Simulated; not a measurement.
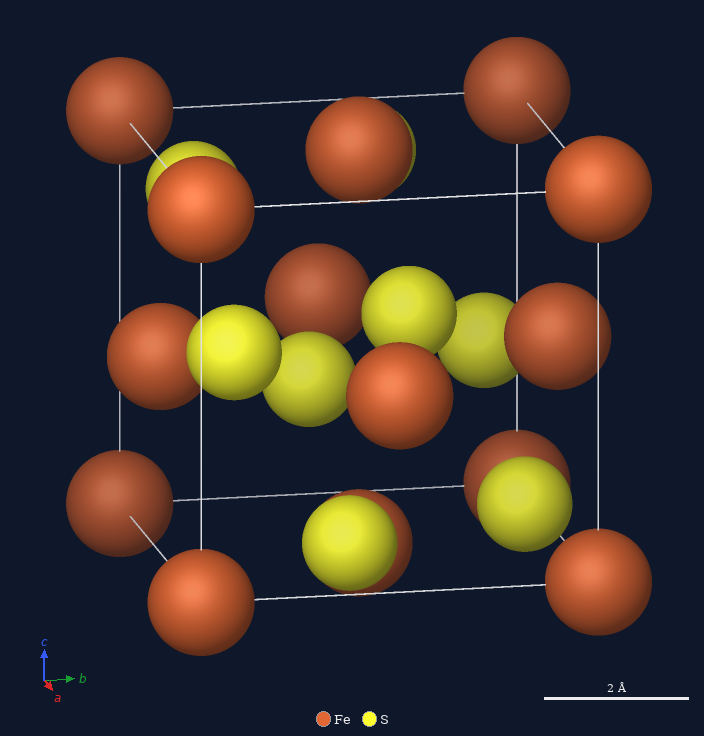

A spheres-only rendering, viewed slightly off an axis. The lines enclose the simulation cell; boundary atoms appear with their images.

```
CELL_PARAMETERS angstrom
5.64131 0.00000 0.00000
0.00000 5.64131 0.00000
0.00000 0.00000 5.64131
ATOMIC_POSITIONS crystal
Fe 0.00000 0.00000 0.00000
Fe 0.50000 0.00000 0.50000
Fe 0.50000 0.50000 0.00000
Fe 0.00000 0.50000 0.50000
S 0.39550 0.39550 0.39550
S 0.10450 0.60450 0.89550
S 0.89550 0.10450 0.60450
S 0.60450 0.89550 0.10450
S 0.60450 0.60450 0.60450
S 0.89550 0.39550 0.10450
S 0.10450 0.89550 0.39550
S 0.39550 0.10450 0.89550
```

Method: DFT, PAW plane waves, PBEsol; plane waves up to 420 eV, a 6×6×6 k-point grid, Fermi-Dirac smearing of 0.1 eV, no spin polarisation (a spin-restricted run, not always the ground state). The pressure of the cell is -17 GPa.

How are the electrons shared out in a Bader analysis?

Fe +0.70 e; S -0.35 e.

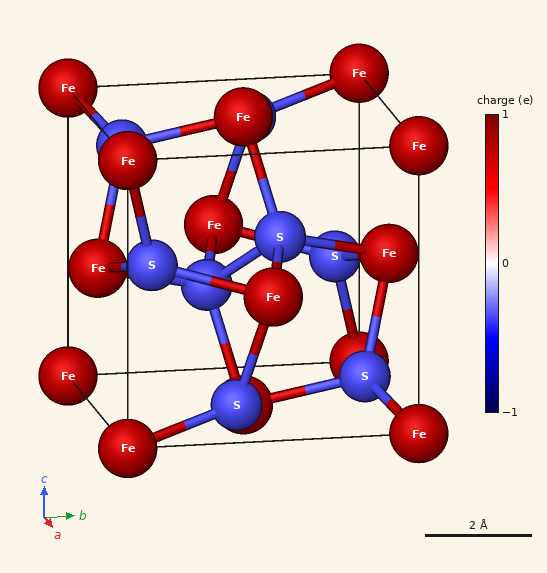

The atoms coloured by those charges.

The structure is a generated cell, made by putting these elements into a known structure type (the compound may or may not exist in this form); no relaxation was done. An electronic-structure calculation with the program was run on it.

At this level of theory the cell isn't at rest (stretched, at -17 GPa and force components up to 1.2 eV/Å), so its distances can differ from those at equilibrium, the more so the softer the solid.

Time and hardware: the run behind this (12 atoms in its input) took 92 s of wall time on one thread (processor not recorded). The program was a development build.
